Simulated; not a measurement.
Run report: Ge, geometry relaxation

System: Ge (P4/mmm, 1 atom in the cell).
Method: DFT PBE, scalar-relativistic, plane waves, PAW, no spin polarisation.

The structure was made by a generator, so it may or may not be a known phase. Figures and captions count atoms from 1; the log counts them from 0 in places.

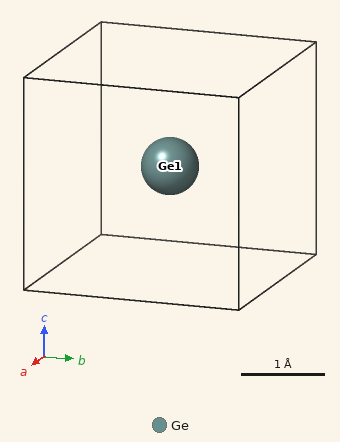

Fig. 1: The input geometry (ball-and-stick view of the cell of the calculation, seen slightly off an axis; atoms are numbered from 1 in the order of the input). An atom can appear more than once, as a periodic image.

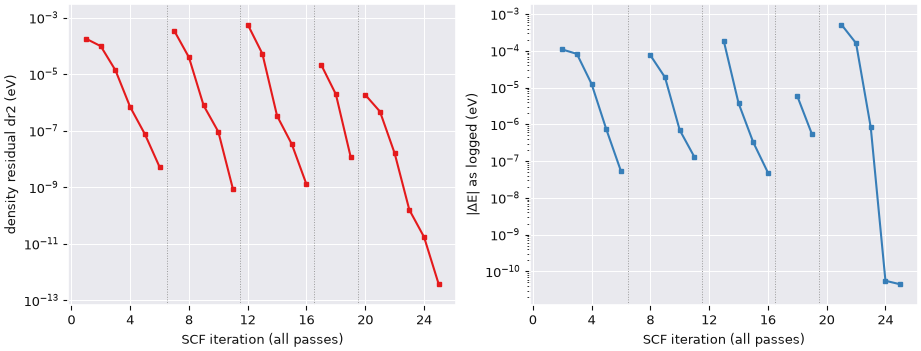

Fig. 2: Convergence of the self-consistent field: density residual dr2 and size of the energy change against the SCF iteration. The dotted lines part the SCF passes of the relaxation: geometry steps, rejected trials and re-solves on a re-selected basis. The 5 passes take 3 to 6 iterations each, 25 in all.

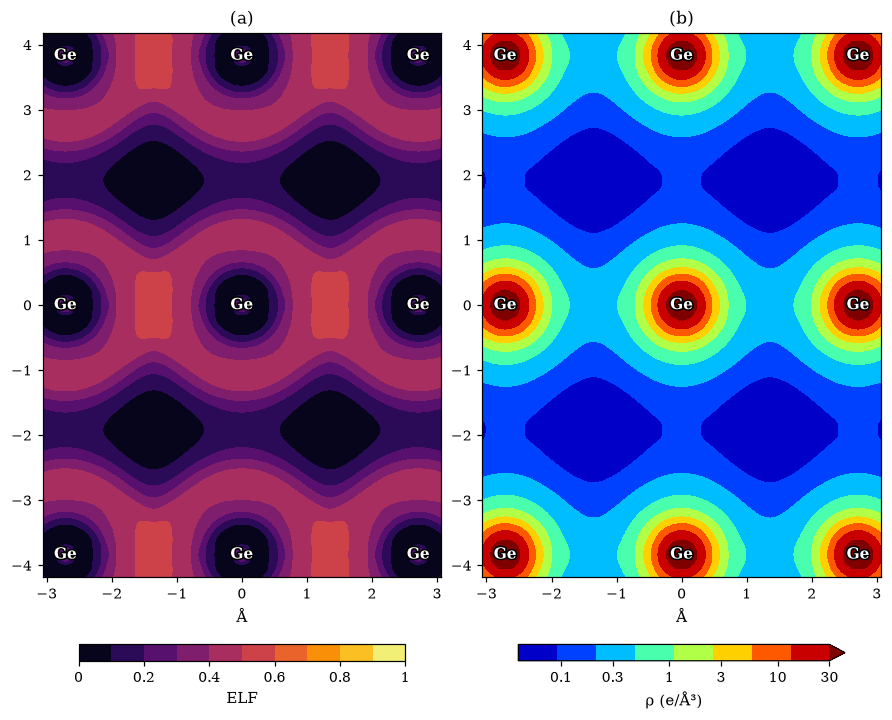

Fig. 3: (a) electron localisation function; (b) valence pseudo-density on the (101) plane of the conventional cell. Atoms in the plane: Ge. Ge–Ge (2.71 Å): ρ at the midpoint is about 0.34 e/Å³, with its minimum of 0.29 e/Å³ about 1.5 Å from Ge; the ELF is about 0.60 at the midpoint (metallic bonding. Away from the nuclei the density in this plane falls to 0.04 e/Å³ at its lowest. The fields are those of the smooth PAW valence density.

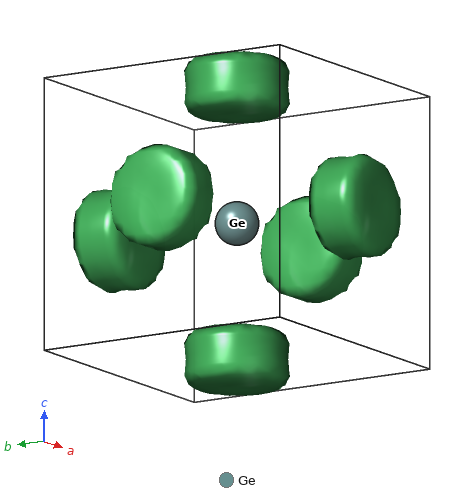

Fig. 4: Isosurface of the ELF at 0.5 (green), seen at an oblique angle. Only the valence region is drawn (cores and ρ < 0.01 e/Å³ removed). Sticks mark near contacts. The outline is the cell set on symmetry axes. Along the contacts the grid gives the following.

The input and output of the run follow.

## Input
```yaml
crystal:
  lattice:
    - [2.7611775775, 0.0, 0.0]
    - [0.0, 2.7611775775, 0.0]
    - [0.0, 0.0, 2.6581553585]
  atoms:
    - { symbol: Ge, position: [0.5, 0.5, 0.5] }
basis:
  ecutwfc: 420
kpoints:
  mp_grid: { grid: [20, 20, 20] }
hamiltonian:
  xc: pbe
scf:
  occupations: { method: gaussian, width: 0.1 }
output:
  forces: true
  stress: true
  eigenvalues: true
  write_density: true
  write_potential: true
  elf: true
  volumetric_format: npy
relax:
  adjacent_minimum: "off"
  f_tol: 0.01
  max_steps: 80
  cell: { stress_tol: 0.05 }
```

Launch command:
```bash
dft run input.yaml --threads 1 --pin off --max-ram 2560MiB --backend cpu --events-out ev --progress --plain --runs-dir out
```

## The program's output
```
Engine: dft, x86_64-unknown-linux-gnu
Pseudopotentials: kind: paw
Pseudopotential: Ge, paw, valence charge 14, recommended cutoff 420 eV (normal), Ge.paw
Functional definition: PBE
  parameter kappa = 0.804
  parameter beta = 0.06672455060314922
  exchange = pbe_x(kappa = kappa, mu = beta*pi^2/3)
  correlation = pbe_c(beta = beta)
Crystal: 1 atoms, lattice volume = 20.266 Å³
Basis set: ecut = 420 eV, 405 PW (Γ), exchange–correlation on 40×40×36 points (8 copies of the dense FFT grid, shifted against one another)
Bands: 11, of which v1, the nominal top of the filled ones, is band 7 counted from 1 (6 counted from 0)
Symmetry: 16 space group operations
Space group: P4/mmm (ITA 123), of the structure as read, at distance tolerance 2.7e-5 Å
k-points: 726 of 8000
Non-local potential: Ge, projectors of the file, l = 0: 2, l = 1: 2, l = 2: 3, l = 3: 1
PAW form: soft (Blöchl's): semilocal exchange-correlation on the pseudo side does not see the compensation charge
PAW one-centre angular grid: Ge, 590 points (default); XC on 64 Gauss nodes
Initial density: superposition of atomic densities (neutral atoms: chi_scale 0, normalization atom), corrected by the library's trained network
Initial wavefunctions: pseudopotential atomic-orbital guess
Functional: x = pbe(κ = 0.804, μ = 0.2195149727645171), c = pbe(β = 0.06672455060314922)
SCF iter   1: F=—  HF=-4294.731163 eV  |F-HF|=—  |Δ(HF+E_count)|=         —  Δρ=1.14e-3  dr2=1.81e-4  ethr=1.77e-3  ⟨swp⟩=5.2  Hψ=46214  notcnv=0
preconditioner: auto → none  [metal: Δε(μ)=0.014 eV  Ē_g=27.056 eV  σ=0.100 eV  W_gap=0.08  n_scr=6 (ndim 8)  ℏωp=30.9 eV  f_vac=0.000  D(μ)=0.54/eV (n_scr^D=0)  sad-step TF]
SCF iter   2: F=—  HF=-4294.731054 eV  |F-HF|=—  |Δ(HF+E_count)|=   1.09e-4  Δρ=8.33e-4  dr2=9.85e-5  ethr=1.29e-6  ⟨swp⟩=2.0  Hψ=18029  notcnv=0
SCF iter   3: F=—  HF=-4294.731137 eV  |F-HF|=—  |Δ(HF+E_count)|=   8.26e-5  Δρ=3.09e-4  dr2=1.38e-5  ethr=7.04e-7  ⟨swp⟩=2.7  Hψ=12763  notcnv=0
SCF iter   4: F=—  HF=-4294.731149 eV  |F-HF|=—  |Δ(HF+E_count)|=   1.26e-5  Δρ=7.82e-5  dr2=6.96e-7  ethr=9.89e-8  ⟨swp⟩=2.0  Hψ=9298  notcnv=0
SCF iter   5: F=—  HF=-4294.731148 eV  |F-HF|=—  |Δ(HF+E_count)|=   7.39e-7  Δρ=2.77e-5  dr2=7.64e-8  ethr=4.97e-9  ⟨swp⟩=2.0  Hψ=12177  notcnv=0
SCF iter   6: F=-4294.731148 eV  HF=-4294.731148 eV  |F-HF|=1.66e-8  |Δ(HF+E_count)|=   5.32e-8  Δρ=6.72e-6  dr2=5.27e-9  ethr=5.46e-10  ⟨swp⟩=8.1  Hψ=50092  notcnv=0
SCF 1 converged in 6 iterations: F = -4294.731148 eV  dr2 = 5.27e-9
  greatest PAW one-centre occupation: 0.998 electrons in one spin orbital (limit 2), on the Ge atom at site 0 (counted from 0), in its partial waves of l = 2
relax step   1: F+E_penalty+E_count = -4294.73114837 eV  Δ(F+E_penalty+E_count) = +0.000e0 eV  max|allowed force component| = 0.000e0 eV/Å  Δτ_max = 0.0000 Å  P = -0.918 GPa  Ω = 20.266 Å³  (6 SCF iters, dr2 threshold 1.00e-7 eV, accepted)
Crystal: 1 atoms, lattice volume = 19.860 Å³
Basis set: ecut = 420 eV, 389 PW (Γ), exchange–correlation on 40×40×36 points (8 copies of the dense FFT grid, shifted against one another)
Initial density: handed on by an earlier stage of this run
Initial wavefunctions: those handed on with the density
iter 1 solved again at ethr=2.53e-6 eV; its pass at ethr=3.10e-3 eV (dr2=3.55e-4 eV) is discarded
SCF iter   1: F=—  HF=-4294.736059 eV  |F-HF|=—  |Δ(HF+E_count)|=         —  Δρ=1.23e-3  dr2=3.46e-4  ethr=2.53e-6  ⟨swp⟩=1.7  Hψ=60847  notcnv=0
preconditioner: auto → none  [metal: Δε(μ)=0.002 eV  Ē_g=27.156 eV  σ=0.100 eV  W_gap=0.01  n_scr=6 (ndim 8)  ℏωp=31.2 eV  f_vac=0.000  D(μ)=0.52/eV (n_scr^D=0)]
SCF iter   2: F=—  HF=-4294.735983 eV  |F-HF|=—  |Δ(HF+E_count)|=   7.59e-5  Δρ=4.66e-4  dr2=3.97e-5  ethr=2.47e-6  ⟨swp⟩=1.1  Hψ=8073  notcnv=0
SCF iter   3: F=—  HF=-4294.736002 eV  |F-HF|=—  |Δ(HF+E_count)|=   1.89e-5  Δρ=7.78e-5  dr2=7.85e-7  ethr=2.83e-7  ⟨swp⟩=1.6  Hψ=8636  notcnv=0
SCF iter   4: F=—  HF=-4294.736003 eV  |F-HF|=—  |Δ(HF+E_count)|=   6.97e-7  Δρ=3.05e-5  dr2=9.25e-8  ethr=7.14e-10  ⟨swp⟩=8.2  Hψ=54074  notcnv=0
SCF iter   5: F=-4294.736003 eV  HF=-4294.736003 eV  |F-HF|=3.27e-10  |Δ(HF+E_count)|=   1.29e-7  Δρ=3.09e-6  dr2=8.49e-10  ethr=6.61e-10  ⟨swp⟩=8.0  Hψ=51446  notcnv=0
SCF 2 converged in 5 iterations: F = -4294.736003 eV  dr2 = 8.49e-10
relax step   2: F+E_penalty+E_count = -4294.73600280 eV  Δ(F+E_penalty+E_count) = -4.854e-3 eV  max|allowed force component| = 0.000e0 eV/Å  Δτ_max = 0.0000 Å  P = +0.270 GPa  Ω = 19.860 Å³  energy of the carried Pulay correction = +7.305e-5 eV  (5 SCF iters, dr2 threshold 1.00e-7 eV, accepted)
Crystal: 1 atoms, lattice volume = 19.914 Å³
iter 1 solved again at ethr=4.55e-6 eV; its pass at ethr=3.10e-3 eV (dr2=6.37e-4 eV) is discarded
SCF iter   1: F=—  HF=-4294.737652 eV  |F-HF|=—  |Δ(HF+E_count)|=         —  Δρ=1.49e-3  dr2=5.76e-4  ethr=4.55e-6  ⟨swp⟩=1.9  Hψ=61138  notcnv=0
preconditioner: auto → none  [metal: Δε(μ)=0.023 eV  Ē_g=27.142 eV  σ=0.100 eV  W_gap=0.13  n_scr=6 (ndim 8)  ℏωp=31.1 eV  f_vac=0.000  D(μ)=0.51/eV (n_scr^D=0)]
SCF iter   2: F=—  HF=-4294.737468 eV  |F-HF|=—  |Δ(HF+E_count)|=   1.84e-4  Δρ=4.78e-4  dr2=5.29e-5  ethr=4.12e-6  ⟨swp⟩=1.2  Hψ=8188  notcnv=0
SCF iter   3: F=—  HF=-4294.737465 eV  |F-HF|=—  |Δ(HF+E_count)|=   3.80e-6  Δρ=5.73e-5  dr2=3.35e-7  ethr=3.78e-7  ⟨swp⟩=1.7  Hψ=8698  notcnv=0
SCF iter   4: F=—  HF=-4294.737465 eV  |F-HF|=—  |Δ(HF+E_count)|=   3.27e-7  Δρ=1.71e-5  dr2=3.37e-8  ethr=7.14e-10  ⟨swp⟩=8.2  Hψ=54748  notcnv=0
SCF iter   5: F=-4294.737465 eV  HF=-4294.737465 eV  |F-HF|=1.31e-9  |Δ(HF+E_count)|=   4.88e-8  Δρ=2.54e-6  dr2=1.27e-9  ethr=2.41e-10  ⟨swp⟩=7.3  Hψ=43010  notcnv=0
SCF 3 converged in 5 iterations: F = -4294.737465 eV  dr2 = 1.27e-9
relax step   3: F+E_penalty+E_count = -4294.73746490 eV  Δ(F+E_penalty+E_count) = -1.462e-3 eV  max|allowed force component| = 0.000e0 eV/Å  Δτ_max = 0.0000 Å  P = +0.034 GPa  Ω = 19.914 Å³  energy of the carried Pulay correction = +6.811e-5 eV  (5 SCF iters, dr2 threshold 1.00e-7 eV, accepted)
Crystal: 1 atoms, lattice volume = 19.932 Å³
iter 1 solved again at ethr=1.22e-7 eV; its pass at ethr=3.10e-3 eV (dr2=1.70e-5 eV) is discarded
SCF iter   1: F=—  HF=-4294.737537 eV  |F-HF|=—  |Δ(HF+E_count)|=         —  Δρ=2.88e-4  dr2=2.17e-5  ethr=1.22e-7  ⟨swp⟩=2.0  Hψ=58023  notcnv=0
preconditioner: auto → none  [metal: Δε(μ)=0.033 eV  Ē_g=27.137 eV  σ=0.100 eV  W_gap=0.18  n_scr=6 (ndim 8)  ℏωp=31.1 eV  f_vac=0.000  D(μ)=0.50/eV (n_scr^D=0)]
SCF iter   2: F=—  HF=-4294.737543 eV  |F-HF|=—  |Δ(HF+E_count)|=   5.86e-6  Δρ=9.17e-5  dr2=1.96e-6  ethr=1.22e-7  ⟨swp⟩=1.8  Hψ=8762  notcnv=0
SCF iter   3: F=-4294.737543 eV  HF=-4294.737543 eV  |F-HF|=9.47e-9  |Δ(HF+E_count)|=   5.38e-7  Δρ=1.10e-5  dr2=1.23e-8  ethr=7.14e-10  ⟨swp⟩=5.9  Hψ=41776  notcnv=0
SCF 4 converged in 3 iterations: F = -4294.737543 eV  dr2 = 1.23e-8
relax step   4: F+E_penalty+E_count = -4294.73754280 eV  Δ(F+E_penalty+E_count) = -7.791e-5 eV  max|allowed force component| = 0.000e0 eV/Å  Δτ_max = 0.0000 Å  P = -0.032 GPa  Ω = 19.932 Å³  energy of the carried Pulay correction = +6.405e-5 eV  (3 SCF iters, dr2 threshold 1.00e-7 eV, accepted)
Basis set: ecut = 420 eV, 389 PW (Γ), exchange–correlation on 40×40×40 points (8 copies of the dense FFT grid, shifted against one another)
Initial wavefunctions: pseudopotential atomic-orbital guess (no wavefunctions were taken with the density)
iter 1 solved again at ethr=3.49e-8 eV; its pass at ethr=3.10e-3 eV (dr2=4.89e-6 eV) is discarded
SCF iter   1: F=—  HF=-4294.736802 eV  |F-HF|=—  |Δ(HF+E_count)|=         —  Δρ=6.66e-4  dr2=1.87e-6  ethr=3.49e-8  ⟨swp⟩=2.9  Hψ=64344  notcnv=0
preconditioner: auto → none  [metal: Δε(μ)=0.032 eV  Ē_g=27.137 eV  σ=0.100 eV  W_gap=0.18  n_scr=6 (ndim 8)  ℏωp=31.1 eV  f_vac=0.000  D(μ)=0.50/eV (n_scr^D=0)]
SCF iter   2: F=—  HF=-4294.737322 eV  |F-HF|=—  |Δ(HF+E_count)|=   5.20e-4  Δρ=3.33e-4  dr2=4.80e-7  ethr=1.33e-8  ⟨swp⟩=2.0  Hψ=8933  notcnv=0
SCF iter   3: F=—  HF=-4294.737483 eV  |F-HF|=—  |Δ(HF+E_count)|=   1.61e-4  Δρ=2.61e-5  dr2=1.60e-8  ethr=3.43e-9  ⟨swp⟩=2.8  Hψ=12880  notcnv=0
SCF iter   4: F=—  HF=-4294.737484 eV  |F-HF|=—  |Δ(HF+E_count)|=   8.27e-7  Δρ=1.07e-6  dr2=1.59e-10  ethr=1.14e-10  ⟨swp⟩=2.0  Hψ=13083  notcnv=0
SCF iter   5: F=—  HF=-4294.737484 eV  |F-HF|=—  |Δ(HF+E_count)|=  5.55e-11  Δρ=3.95e-7  dr2=1.75e-11  ethr=1.00e-12  ⟨swp⟩=5.0  Hψ=27734  notcnv=0
SCF iter   6: F=-4294.737484 eV  HF=-4294.737484 eV  |F-HF|=9.09e-13  |Δ(HF+E_count)|=  4.46e-11  Δρ=4.83e-8  dr2=3.71e-13  ethr=1.00e-12  ⟨swp⟩=5.0  Hψ=27634  notcnv=0
SCF 5 converged in 6 iterations: F = -4294.737484 eV  dr2 = 3.71e-13
relax step   5: F+E_penalty+E_count = -4294.73748365 eV  Δ(F+E_penalty+E_count) = +5.915e-5 eV  max|allowed force component| = 0.000e0 eV/Å  Δτ_max = 0.0000 Å  P = -0.030 GPa  Ω = 19.932 Å³  stress off target by 4.41e-2 GPa  SCF on the basis re-selected at this cell (its energy is not comparable with the rows above)  (6 SCF iters)
basis re-selected at this cell: Δ(F+E_penalty+E_count) = +5.915e-5 eV, ΔP = +0.002 GPa vs the last step (what re-selecting the basis moved, of the pressure what is left beyond the Pulay correction that the steps carried, after the strain that the cell walked since its last selection, with what the two solves' SCF thresholds leave and, on support functions, any second-order correction that the steps lacked; it is no measure of the basis error at this ecutwfc). The dense FFT grid was sized anew with the basis: this SCF ran on 20×20×20 points, the steps before it on 20×20×18, so part of this shift can come from that change (see relax.cell in the input reference). This SCF's stress stands 4.41e-2 GPa from its target on what of the cell is left free (relax.cell.stress_tol is 5.00e-2 GPa) and its largest allowed force component is 0.00e0 eV/Å (relax.f_tol is 1.00e-2 eV/Å): within both
SCF converged after 6 iterations
Free energy (F): -4294.737484 eV
Harris-Foulkes:  -4294.737484 eV  (|F-HF|=9.09e-13)
Internal energy: -4294.734978 eV  (E = F + TS)
E sigma→0 (E₀):  -4294.736231 eV
Entropy (-TS):   -0.002505 eV (-2.505 meV/atom)
Fermi energy:    9.971877 eV
--- Per-component energies (eV) ---
  E_band       = -125.840969
  E_kinetic    = 110.406300
  E_local      = -2224.032099  (includes V_loc(G=0)·N_el)
  E_nonlocal   = 416.380896
  E_hartree    = 972.332841
  E_xc         = -75.424536
  E_vxc        = -64.360780  (∫ρ·V_xc dr)
  E_paw        = -2017.687809  (= ΣΔE_a)
  E_vpaw       = -308.901283  (= ΣTr[D̂ρ^β])
  E_aug_tail   = 0.000301  (compensation charges beyond the density's cutoff)
  E_ewald      = -1476.710873
  E_smearing   = -0.002505  (= −TS)
  E_closure    = -0.000000  (closes the sum)
  Σ components = -4294.737484   (vs F -4294.737484, Δ=0.00e0)
--- Forces (eV/Å), atoms counted from 1 ---
  atom   1  Ge    -0.00000000    -0.00000000     0.00000000
  max |Σ_I F_I| component: 1.81e-28 eV/Å
--- Stress (GPa, compression-positive) ---
       -0.044122       0.000000      -0.000000
        0.000000      -0.044122       0.000000
       -0.000000       0.000000      -0.001220
  P = ⅓ Tr σ = -0.0298 GPa (-0.298 kbar)
--- Band table (eV; the first three rows and the last of 726) ---
  k-point 0: bands = ["-14.6695", "-14.6692", "-14.4274", "-14.4272", "-14.4272", "-2.7350", "16.5639", "16.5639", "16.5796", "19.9527", "19.9607"]
  k-point 1: bands = ["-14.6688", "-14.6648", "-14.4288", "-14.4288", "-14.4273", "-2.6862", "15.7706", "16.6109", "16.6109", "19.9960", "20.6028"]
  k-point 2: bands = ["-14.6679", "-14.6512", "-14.4333", "-14.4333", "-14.4269", "-2.5398", "14.2440", "16.7506", "16.7506", "20.1255", "21.3879"]
  k-point 725: bands = ["-14.5681", "-14.5681", "-14.5680", "-14.3485", "-14.3482", "9.4239", "10.3148", "10.3214", "10.3214", "16.8602", "16.8602"]
--- Relaxed structure (4 steps of the walk, 4 accepted, 1 SCFs on fresh bases) ---
  F+E_penalty+E_count = -4294.73748365 eV   max|allowed force component| = 0.000e0 eV/Å   (the final SCF, on the basis selected at the relaxed cell)
  cell:  # Å, volume = 19.9325 Å³
    - [2.711738215673733, 3.900992726757428e-34, 0.0]
    - [3.900992726757428e-34, 2.711738215673733, 0.0]
    - [0.0, 0.0, 2.7106049391761275]
  atoms:
    - { symbol: Ge, position: [0.5, 0.5, 0.5000000000000001] }
```

## Trajectory as extended XYZ (Å, eV, eV/Å), 5 frames, from step=1 to step=5
```
1
Lattice="2.7612 0.0000 0.0000 0.0000 2.7612 0.0000 0.0000 0.0000 2.6582" Properties=species:S:1:pos:R:3:forces:R:3 step=1 energy=-4294.73115 pressure_GPa=-0.92
Ge    1.3806    1.3806    1.3291    0.0000   0.0000   0.0000
1
Lattice="2.7257 0.0000 0.0000 0.0000 2.7257 0.0000 0.0000 0.0000 2.6732" Properties=species:S:1:pos:R:3:forces:R:3 step=2 energy=-4294.73600 pressure_GPa=0.27
Ge    1.3629    1.3629    1.3366    0.0000   0.0000   0.0000
1
Lattice="2.7066 0.0000 0.0000 0.0000 2.7066 0.0000 0.0000 0.0000 2.7183" Properties=species:S:1:pos:R:3:forces:R:3 step=3 energy=-4294.73747 pressure_GPa=0.03
Ge    1.3533    1.3533    1.3592    0.0000   0.0000   0.0000
1
Lattice="2.7117 0.0000 0.0000 0.0000 2.7117 0.0000 0.0000 0.0000 2.7106" Properties=species:S:1:pos:R:3:forces:R:3 step=4 energy=-4294.73754 pressure_GPa=-0.03
Ge    1.3559    1.3559    1.3553    0.0000   0.0000   0.0000
1
Lattice="2.7117 0.0000 0.0000 0.0000 2.7117 0.0000 0.0000 0.0000 2.7106" Properties=species:S:1:pos:R:3:forces:R:3 step=5 energy=-4294.73748 pressure_GPa=-0.03
Ge    1.3559    1.3559    1.3553    0.0000   0.0000   0.0000
```

## Summary

- outcome: converged
- space group (tolerance 0.01 Å): P4/mmm (123) → Pm-3m (221)
- electrons treated: 14
- free energy: −4294.7375 eV
- Fermi energy: 9.972 eV
- gap on the k-point mesh: none (metallic)
- pressure: −0.03 GPa
- final volume: 19.93 Å³
- largest force (length of the vector) at the end: under 0.001 eV/Å
- final cell: a = 2.712 Å, b = 2.712 Å, c = 2.711 Å, α = 90.00°, β = 90.00°, γ = 90.00°
- hardware: 1 thread of Intel Xeon @ 2.50GHz (Skylake/Cascade Lake), 189 GiB of memory available, shared host
- wall time: 2.2 min
- peak memory: 0.5 GiB
